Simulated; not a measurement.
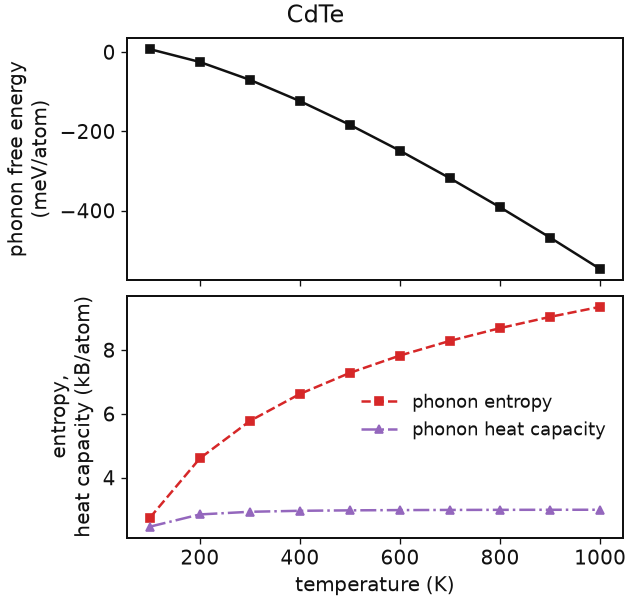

Plotted: phonon free energy, phonon entropy and phonon heat capacity against temperature for CdTe, space group F-43m (No. 216) (cell built by us, not taken from a database).

Structure:
```yaml
crystal:
  lattice:
    - [0.00000, 3.24459, 3.24459]
    - [3.24459, 0.00000, 3.24459]
    - [3.24459, 3.24459, 0.00000]
  atoms:
    - { symbol: Cd, position: [0.00000, 0.00000, 0.00000] }
    - { symbol: Te, position: [0.25000, 0.25000, 0.25000] }
```

Method: plane-wave density functional theory, PAW datasets, Gaussian smearing 0.05 eV: harmonic lattice thermodynamics at fixed volume from displacements in the supercell given; kB is Boltzmann's constant. Level: PBEsol, no spin polarisation.

- PAW set: soft_2
- wave cutoff: 420 eV
- symmetry use: detected
- k mesh of unit cell: 6×6×6
- supercell: (2, 2, 2)

**Read off the course of the phonon free energy.**

It falls from 7 meV/atom at temperature 100 K to −547 meV/atom at 1000 K.

**Read off the course of the phonon entropy.**

It rises from 2.741 kB/atom at temperature 100 K to 9.357 kB/atom at 1000 K.

Cost: the PBEsol phonon run behind this took 37 s on 4 threads of Intel Xeon Platinum 8488C (Sapphire Rapids), with a peak memory of 2.3 GiB. Command: `dft run input.yaml --threads 4 --pin off --max-ram 8192MiB --backend cpu --events-out ev --progress --plain --runs-dir out`. The host was shared with other jobs. The program was a development build.
